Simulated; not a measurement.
AlCu

Input file:

```
crystal:
  lattice:
    - [0.0, 2.25676728, 2.25676728]
    - [2.25676728, 0.0, 2.25676728]
    - [2.25676728, 2.25676728, 0.0]
  atoms:
    - { symbol: Al, position: [0.75, 0.75, 0.75] }
    - { symbol: Cu, position: [0.0, 0.0, 0.0] }
hamiltonian:
  xc: hf
  pseudopotentials: { kind: paw }
kpoints:
  mp_grid: { grid: [5, 5, 5] }
scf:
  occupations: { method: fermi_dirac, width: 0.05 }
output:
  forces: true
  stress: true
  eigenvalues: true
  write_density: true
  write_potential: true
  elf: true
  volumetric_format: npy
relax:
  f_tol: 0.01
  max_steps: 40
  cell: { stress_tol: 0.05 }
```

Run with:

```sh
dft run input.yaml --threads 2 --pin off --max-ram 5632MiB --backend cpu --events-out ev --progress --plain --runs-dir out
```

Below, planes, directions and counts refer to the conventional cell (a = 5.95 Å, b = 5.95 Å, c = 5.95 Å, α = 90.00°, β = 90.00°, γ = 90.00°).

The fields are those of the run's last geometry, not of the input's.

Space group F-43m; a cell that goes back to a database of computed crystals (as listed there, or changed since), not necessarily the ambient phase; a generated structure, not necessarily the stable one.

Computed with Kohn-Sham DFT of a periodic cell, HF, built-in PAW.

Predict the valence pseudo-density and electron localisation function between the atoms.

Al–Cu (2.57 Å): the density is about 0.23 e/Å³ at the midpoint; the ELF is about 0.45 at the midpoint.

Metal or insulator at this level of theory?

It is gapless in this calculation (a metal or semimetal).

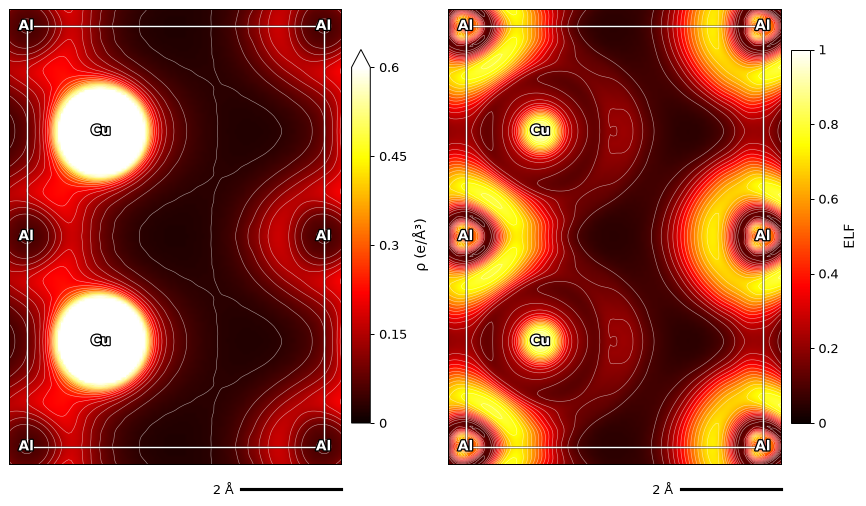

Computed valence pseudo-density and electron localisation function on the (101) plane of the conventional cell, in this order. 

Timing: a run of the HF cell relaxation behind this (2 atoms in its input) took 4 min of wall time on 2 threads of Arm Neoverse V1, with a peak memory of 1.1 GiB. The host was shared, so the time is rough. The program was a development build.
